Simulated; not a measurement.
## Electronic structure of SiC in real space

Input file:

```
crystal:
  lattice:
    - [1.5268486063, 0.8815264539, 4.9866666667]
    - [-1.5268486063, 0.8815264539, 4.9866666667]
    - [0.0, -1.7630529078, 4.9866666667]
  atoms:
    - { symbol: C, position: [0.1875, 0.1875, 0.1875] }
    - { symbol: Si, position: [0.6875, 0.6875, 0.6875] }
    - { symbol: C, position: [0.8125, 0.8125, 0.8125] }
    - { symbol: Si, position: [0.3125, 0.3125, 0.3125] }
kpoints:
  mp_grid: { grid: [8, 8, 8] }
hamiltonian:
  xc: pbe
scf:
  occupations: { method: fermi_dirac, width: 0.02 }
relax:
  f_tol: 0.005
  cell: {}
output:
  write_density: true
  write_potential: true
  elf: true
  volumetric_format: npy
```

Launched as:

```sh
dft run input.yaml --threads 2 --pin off --max-ram 2211MiB --backend cpu --events-out ev --progress --plain --runs-dir out
```

Below, planes, directions and counts refer to the conventional cell (a = 2.56 Å, b = 2.56 Å, c = 21.08 Å, α = 90.00°, β = 90.00°, γ = 120.00°).

The fields are those of the run's last geometry, not of the input's.

Space group R-3m; started from the ordered alloy on diamond lattice prototype, which need not be the ambient phase.

Computed with DFT, PBE, plane waves, PAW.

Core electrons are frozen (PAW), and the valence fields are smoothed inside the atomic spheres.

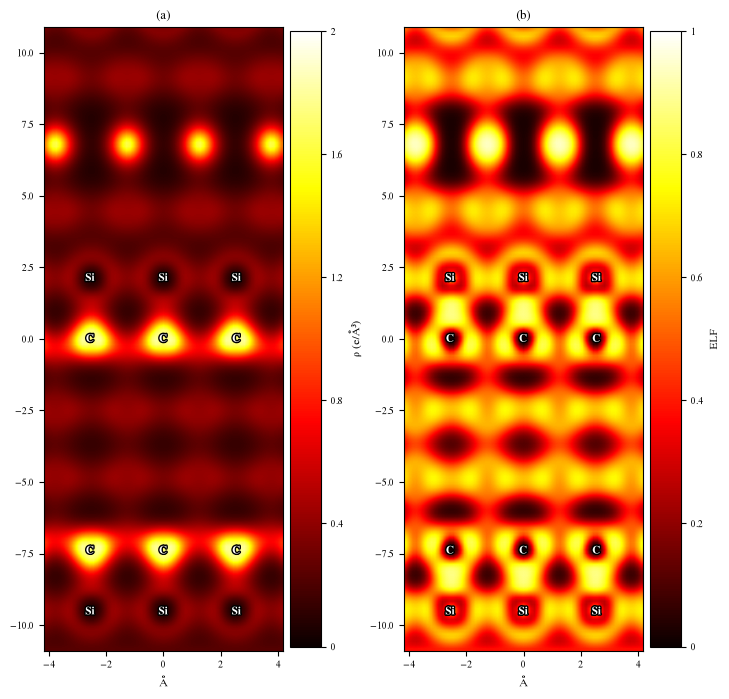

Figure 1. (a) valence charge density (pseudo); (b) electron localisation function on the (010) plane of the conventional cell.

Read the bonding off the picture.

Answer.
- The section cuts through C and Si sites.
- Atoms just off the plane (C, 0.7 Å away and Si, 0.7 Å away) can leave unmarked features too.
- Si–C (2.13 Å): ρ is about 0.59 e/Å³ halfway; the ELF peaks at about 0.90 between the atoms.
- Si–Si (2.56 Å): ρ at the midpoint is about 0.37 e/Å³; the ELF peaks at about 0.75 between the atoms.
- Between the atoms the lowest density in this plane is 0.08 e/Å³.

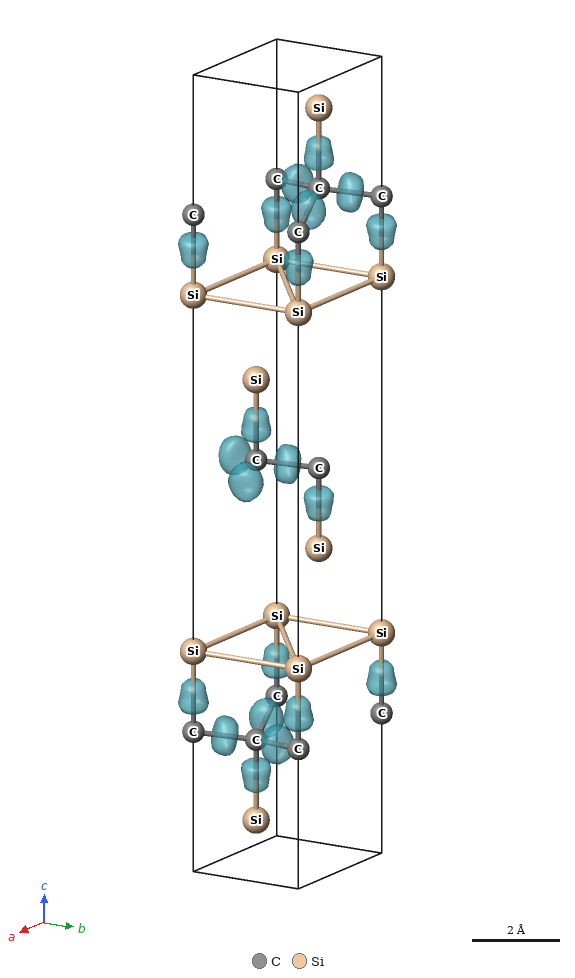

Figure 2. Isosurface of the ELF at 0.8 (cyan), seen at an oblique angle. Core shells and regions of very low density are left out. Sticks mark near contacts.

Where are the electrons localised?

Answer. The surface consists of nine regions between bonded C–C atoms (shared pairs) and six regions between bonded C–Si atoms (shared pairs), counted in one cell of 12 atoms. Regions shared between cells count once. Profiles from the grid: C–C (1.52 Å): the ELF peaks at about 0.95 between the atoms, as expected for a covalent bond.

Timing: the PBE relaxation behind this (4 atoms in its input) took 30 s (wall time) on 2 threads of Arm Neoverse V1, with a peak memory of 0.34 GiB. The host was shared with other jobs. The program was a development build.
